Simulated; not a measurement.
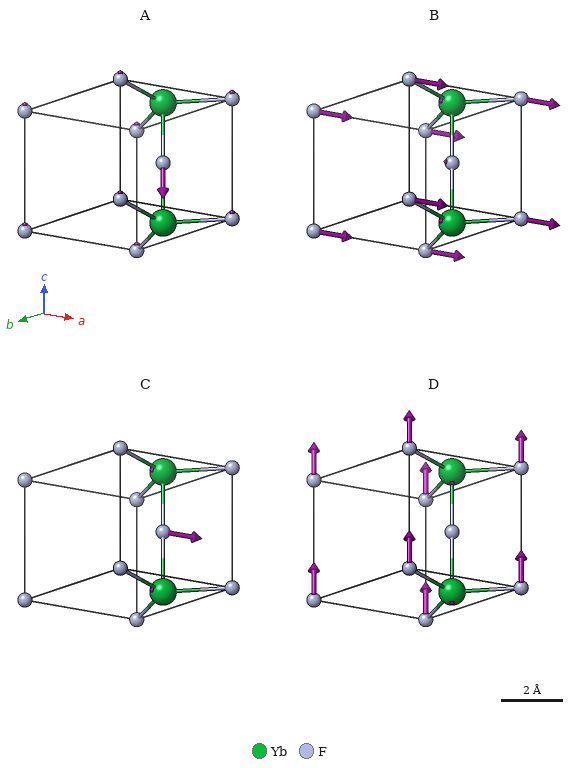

Four optical modes of a crystal of YbF2 (a generated structure) at the zone centre, in no order (one member of each degenerate set). The purple arrows give the relative displacements of the atoms. A ball-and-stick model of the cell of the calculation, seen from a free direction.

All numbers below come from an electronic-structure code, DFT PBE, scalar-relativistic, plane waves, PAW. Set-up: plane-wave cutoff 420 eV; k-point mesh 15 × 15 × 10; occupations fermi dirac; smearing width 0.15 eV; no spin polarisation.

The frequencies depend somewhat on the k-mesh and the smearing.

Q: Order them from the lowest to the highest frequency (imaginary ones first).

A: C (25 cm⁻¹), D (151 cm⁻¹), B (268 cm⁻¹), A (379 cm⁻¹). C, E′: The F (1a) atoms hardly move; the F (1f) sublattice moves against the Yb sublattice, along a; it mainly bends the F–Yb bonds; the kinetic energy is shared as F 90 %, Yb 10 %. D, A₂″: The F (1f) atoms hardly move; the F (1a) sublattice moves against the Yb sublattice, along c; it mainly bends the F–Yb bonds; the kinetic energy is shared as F 90 %, Yb 10 %. B, E′: The F (1a) sublattice moves against the Yb and F (1f) sublattices, along a; it stretches the F–Yb bonds (2.32 Å); the kinetic energy is shared as F 92 %, Yb 8 %. A, A₂″: The F (1f) sublattice moves against the F (1a) and Yb sublattices, along c; of the bonds it mainly stretches F–Yb, some lengthening while others shorten; the kinetic energy is shared as F 92 %, Yb 8 %. The crystal is metallic in this run.

Limits of the set-up: 4f states are treated without a Hubbard U.

The PBE phonon run behind this took 4.2 min of wall time on one thread of Intel Xeon Platinum 8488C (Sapphire Rapids), with a peak memory of 1.7 GiB. The command was `dft run input.yaml --threads 1 --pin off --max-ram 2560MiB --backend cpu --events-out ev --progress --plain --runs-dir out`. The host was shared with other jobs. The program was a development build.
